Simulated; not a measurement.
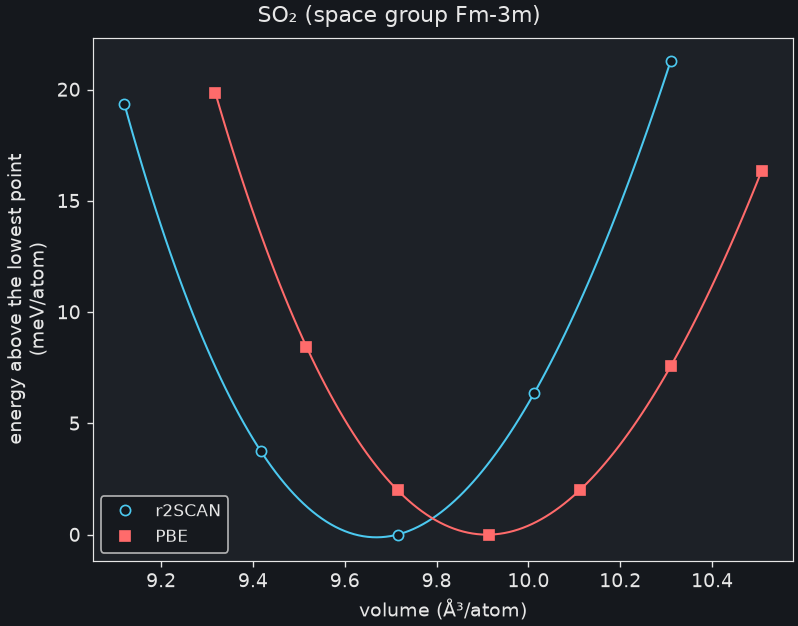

Figure. Energy above the lowest point against volume, with one curve for each functional, for SO₂ (space group Fm-3m).

Settings that differ: r2SCAN: wave cutoff 500 eV, k mesh 12×12×12, occupation width 0.1 eV; PBE: wave cutoff 420 eV, k mesh 38×38×38, occupation width 0.0612 eV.

The fitted equilibrium volumes, smallest first, are r2SCAN 9.669, PBE 9.910 Å³/atom. The fitted bulk moduli, smallest first, are PBE 161, r2SCAN 181 GPa.

How it was computed, with a development build: equation of state of a cubic crystal from periodic Kohn-Sham density functional theory without spin, third-order Birch-Murnaghan fit to the free energies; pressure corrected for the finite basis.

```
                setting                   value
         structure type                fluorite
          atoms in cell                       3
     space group number                     225
       lattice centring  face-centred primitive
      occupation method             Fermi–Dirac
               datasets              soft-1 PAW
      density tolerance                1e-07 eV
                  bands                      13
   density cutoff ratio                       4
search for lower states                 default
```

Limits of the calculation: cubic model structure, not the ambient form.
